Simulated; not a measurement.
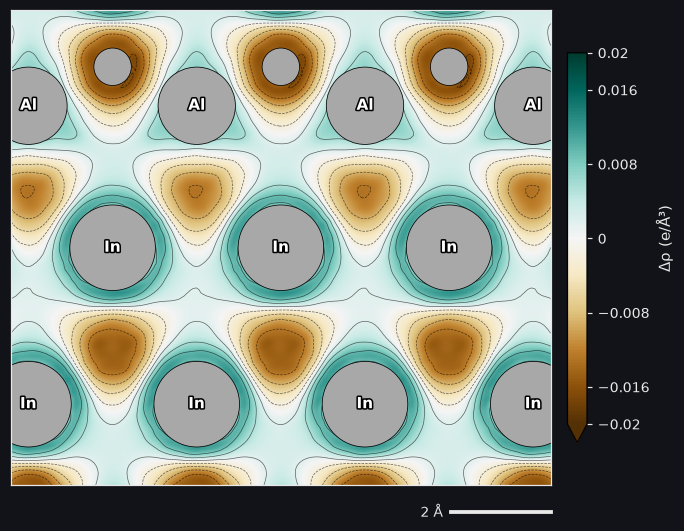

AlIn2N3. Difference of the valence pseudo-densities of two functionals at the same geometry, on the (110) plane of the calculation cell: PBE less r2SCAN.

Space group I-4m2; started from the ordered alloy on zincblende lattice prototype, which need not be the ambient phase.

Both computed with an electronic-structure code (plane waves, PAW), on the same k-point mesh. Grey discs cover the atomic cores.

> What does the difference map show?

Against r2SCAN, PBE gives more density around In (+0.009 e/Å³ on average at 1.1 Å from the nucleus).

Of two timed runs behind this (inputs of 6 atoms), the shorter needed 12 s of wall time and the longer 92 s, on 4 threads of Arm Neoverse V1. The hosts were shared, so the times are rough. The program was a development build.
